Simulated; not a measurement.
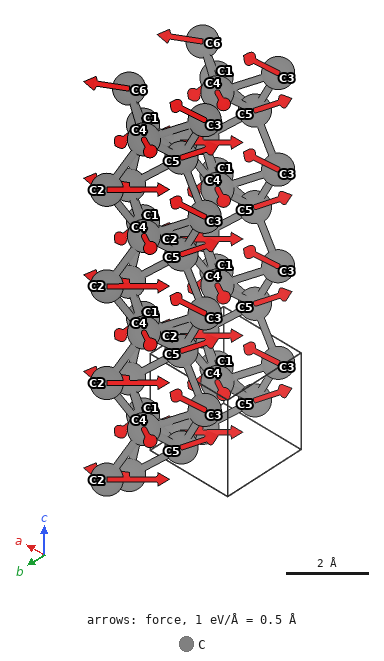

Starting geometry of solid C (a generated structure, set up in P3_2) (coarse preliminary run) with the computed forces as red arrows. The picture is a ball-and-stick view of the cell of the calculation, repeated 1 × 2 × 4 with one cell outlined, seen from a free direction.

Level of theory: DFT PBE, scalar-relativistic, plane waves, PAW.

Input
```yaml
crystal:
  lattice:
    - [3.69135807, 0.0, 0.0]
    - [-1.84567903, 3.19680986, 0.0]
    - [0.0, 0.0, 2.52989953]
  atoms:
    - { symbol: C, position: [0.93387396, 0.16713701, 0.48454993] }
    - { symbol: C, position: [0.83286299, 0.76673696, 0.15121659] }
    - { symbol: C, position: [0.23326304, 0.06612604, 0.81788326] }
    - { symbol: C, position: [0.60455424, 0.50158695, 0.65367902] }
    - { symbol: C, position: [0.49841305, 0.10296729, 0.32034568] }
    - { symbol: C, position: [0.89703271, 0.39544576, 0.98701235] }
basis:
  ecutwfc: 420
kpoints:
  mp_grid: { grid: [6, 6, 6] }
hamiltonian:
  xc: pbe
scf:
  occupations: { method: gaussian, width: 0.1 }
  lower_state_search: "off"
output:
  forces: true
  stress: true
  eigenvalues: true
relax:
  adjacent_minimum: "off"
  f_tol: 0.04
  max_steps: 70
  cell: { stress_tol: 0.4 }
```

Launched with:
```bash
dft run input.yaml --threads 1 --pin off --max-ram 2560MiB --backend cpu --events-out ev --progress --plain --runs-dir out
```

Question: What follows when this structure is relaxed?

Answer: It isn't relaxed: the largest force vector, on C atoms, is 3.11 eV/Å. The final displacements have little in common with the starting forces (cosine between the two patterns 0.06). The largest moves relative to the cell, 0.76 Å, are those of C1, C2 and C3. C3 goes along [1 2 0]. Cell: a = b 3.691 → 4.049 Å (+9.7 %), c 2.530 → 2.461 Å (−2.7 %). Volume +17.0 %. Some distances before and after: C4–C5 1.566 → 2.331 Å, C1–C2 1.576 → 2.331 Å, C1–C4 2.170 → 1.608 Å, C1–C5 1.559 → 1.608 Å. New near contacts form: C1–C4 (2.17 → 1.61 Å), C2–C5 (2.17 → 1.61 Å), C3–C6 (2.17 → 1.61 Å). Among the angles between lasting bonds that change: C4–C3–C5 60.3° → 95.2°, C4–C3–C5 86.4° → 119.7°, C1–C5–C3 141.3° → 119.7°. The space group (tolerance 0.01 Å) goes from P3_2 (No. 145) to P6_522 (No. 179). Over 12 accepted moves (15 points after the start) the energy falls by 2450 meV per atom. Largest force component: 3.1 eV/Å at the start, 0.01 eV/Å at the end. The pressure goes from 114.75 to 0.16 GPa. The line search rejected the trial step at point 9 of the run, counted from 0. The SCF was repeated twice at an unchanged geometry on a basis and grid sized afresh for the cell, which shifted the energy by 13.4 meV per atom at most. The run took 54 s on 1 thread of Arm Neoverse V1, with other jobs on the host, peak memory 0.31 GiB.
